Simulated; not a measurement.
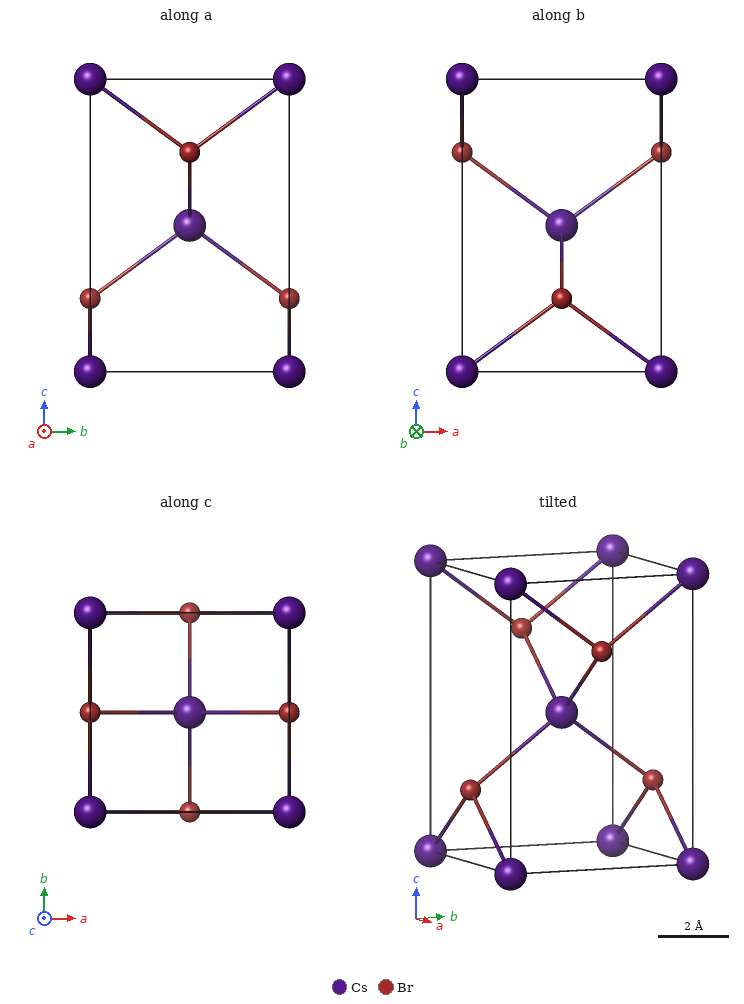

Ball-and-stick drawing of the structure, looking along the a axis, along the b axis, along the c axis and slightly off an axis. The conventional unit cell is drawn as a box.

Lattice parameters: a = 5.696 Å, b = 5.696 Å, c = 8.370 Å, α = 90.00°, β = 90.00°, γ = 90.00°.

Record the structure as a table of Wyckoff sites.

Space group I-4m2 (No. 119).
| atom | site | x | y | z |
| --- | --- | --- | --- | --- |
| Cs | 2a | 0.0000 | 0.0000 | 0.0000 |
| Br | 2d | 0.5000 | 0.0000 | 0.2500 |

It goes back to a structure type filled with these elements by a generator (whether the compound takes this form wasn't checked). The cell was then strained or its atoms displaced on purpose. The program was used for an electronic-structure calculation on it.

Timing: the PBE single point behind this (2 atoms in its input) took 1.4 s (wall time) on 4 threads of Arm Neoverse V2. The host was shared with other jobs. The program was a development build.
